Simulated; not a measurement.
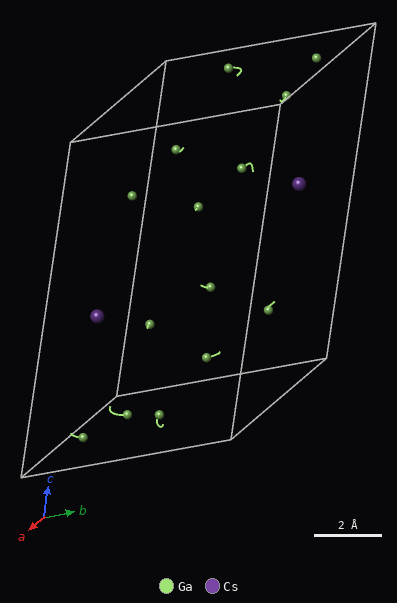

A Born-Oppenheimer molecular dynamics run of a 16-atom cell of CsGa7, 90 fs long. Lines trace each atom's path, in the colour of its element; spheres stand at the starting positions. Seen from a free direction in the simulation cell.

The calculation used an electronic-structure code, DFT, PAW plane waves, PBE. Run with plane-wave cutoff 420 eV; k-point mesh 3 × 3 × 2; Gaussian smearing 0.1 eV; Nosé-Hoover thermostat (NVT); set temperature 300 K; time step 1.5 fs.

Input file:
```yaml
crystal:
  lattice:
    - [6.507238, 0.09494, -0.056715]
    - [-3.171399, 5.59248, 0.040619]
    - [-3.309157, 1.853221, 9.578903]
  atoms:
    - { symbol: Ga, position: [0.446479, 0.564208, 0.369761] }
    - { symbol: Ga, position: [0.552371, 0.489798, 0.643448] }
    - { symbol: Ga, position: [0.192252, 0.759788, 0.217374] }
    - { symbol: Ga, position: [0.207651, 0.195963, 0.242702] }
    - { symbol: Ga, position: [0.807477, 0.742822, 0.227195] }
    - { symbol: Ga, position: [0.82497, 0.269266, 0.767638] }
    - { symbol: Ga, position: [0.187212, 0.189815, 0.759537] }
    - { symbol: Ga, position: [0.832023, 0.788777, 0.79265] }
    - { symbol: Ga, position: [0.816294, 0.199951, 0.052723] }
    - { symbol: Ga, position: [0.825723, 0.560832, 0.081651] }
    - { symbol: Ga, position: [0.414031, 0.23556, 0.019072] }
    - { symbol: Ga, position: [0.226198, 0.827024, 0.969907] }
    - { symbol: Ga, position: [0.561555, 0.844672, 0.937002] }
    - { symbol: Ga, position: [0.196904, 0.391484, 0.98186] }
    - { symbol: Cs, position: [0.796891, 0.173659, 0.412312] }
    - { symbol: Cs, position: [0.211027, 0.826856, 0.590592] }
kpoints:
  mp_grid: { grid: [3, 3, 2] }
magnetization:
  spin_polarized: false
scf:
  occupations: { method: gaussian, width: 0.1 }
hamiltonian:
  pseudopotentials: { kind: paw }
  xc: pbe
basis:
  ecutwfc: 420
md:
  timestep: 1.5
  n_steps: 60
  ensemble: nvt_nose_hoover
  temperature: 300.0
  initial_velocities: maxwell_boltzmann
  seed: 555772
```

Run as
```bash
dft run input.yaml --threads 2 --pin off --max-ram 2560MiB --backend cpu --events-out ev --progress --plain --runs-dir out
```

### How do the atoms move?

Root-mean-square distances from the starting positions over the second half, with the common drift of all atoms taken out: Ga 0.33 Å, Cs 0.08 Å. The run lasts only 90 fs, too short to tell vibration from diffusion. Over the second half the temperature averages 769 K (spread ±71 K). That is above the set 300 K, because the structure releases potential energy faster than the thermostat removes it. The potential energy still changes at the end, so equilibrium isn't shown. The potential energy in the second half lies on average 131 meV per atom below the first frame. The first frame is far from relaxed (forces up to 7.3 eV/Å), so much of the motion is the structure settling. The conserved quantity stays between −0.24 and 0 meV per atom of its start. A straight-line fit has a slope that amounts to −0.033 meV per atom over 90 fs (under 0.1 % of the mean kinetic energy), and the ripple about it is 0.1 % of the kinetic energy's fluctuation. With a drift under 2 % and a ripple under 7 %, the integration is accurate.

The run behind this (16 atoms in its input) needed 17 min on 2 threads of Arm Neoverse V2, with a peak memory of 1.2 GiB. The host was shared, so the time is rough. The program was a development build.
